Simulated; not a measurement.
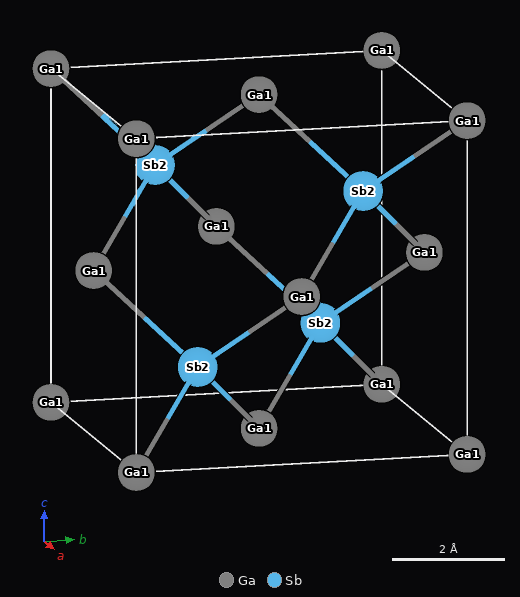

Reference structure: crystalline GaSb (built on the zincblende type) at its r2SCAN-relaxed geometry. Style: ball-and-stick. Shown: the conventional cell (4 times the calculation's cell), slightly off an axis. Lengths and directions refer to the drawn axes.

These are results of an electronic-structure code, DFT, r2SCAN with spin-orbit coupling, plane waves, PAW, not measurements. Set-up: plane-wave cutoff 500 eV; k-point mesh 8 × 8 × 8; occupations fermi dirac; smearing width 0.02 eV; spin-orbit.

Change: The cell is strained by +0.8 % along b and −1.0 % across it (volume −1.2 %). The atoms and the free axis were relaxed with r2SCAN under that strain, and this is a single point on that geometry.

Input file:
```yaml
crystal:
  lattice:
    - [0.0, 3.0352200099, 3.0913477143]
    - [3.0352200099, 0.0, 3.0913477143]
    - [3.0352200099, 3.0352200099, 0.0]
  atoms:
    - { symbol: Ga, position: [0.0, 0.0, 0.0] }
    - { symbol: Sb, position: [0.25, 0.25, 0.25] }
kpoints:
  mp_grid: { grid: [8, 8, 8] }
  band_path:
    path:
      - [0.0, 0.0, 0.0]
      - [-0.5, -0.5, 0.0]
      - [-0.375, -0.375, 0.25]
      - [-0.375, 0.0, 0.375]
      - [0.0, 0.0, 0.5]
      - [-0.5, -0.25, 0.25]
    npoints: 1
hamiltonian:
  xc: r2scan
scf:
  occupations: { method: fermi_dirac, width: 0.02 }
  n_extra_bands: 8
magnetization:
  noncollinear: true
  spin_orbit: true
output:
  forces: true
  stress: true
  eigenvalues: true
```

> What is the effect?

Energy change: +1.7 meV per atom. Pressure: 0.0 GPa before, 0.7 GPa after. The principal stresses (compression positive) are 0.0 GPa along b and 1.0 GPa across it. All forces vanish by symmetry. Some distances before and after: Ga–Sb 2.655 → 2.645 Å. The space group (tolerance 0.01 Å) goes from F-43m (No. 216) to I-4m2 (No. 119).

Cost: of two timed runs behind this (inputs of 2 atoms), the shorter took 4.6 s of wall time and the longer 17 s, on one NVIDIA H100 GPU, with 2 threads of AMD EPYC 7R13 (Zen 3). The hosts were shared, and the program was a development build.
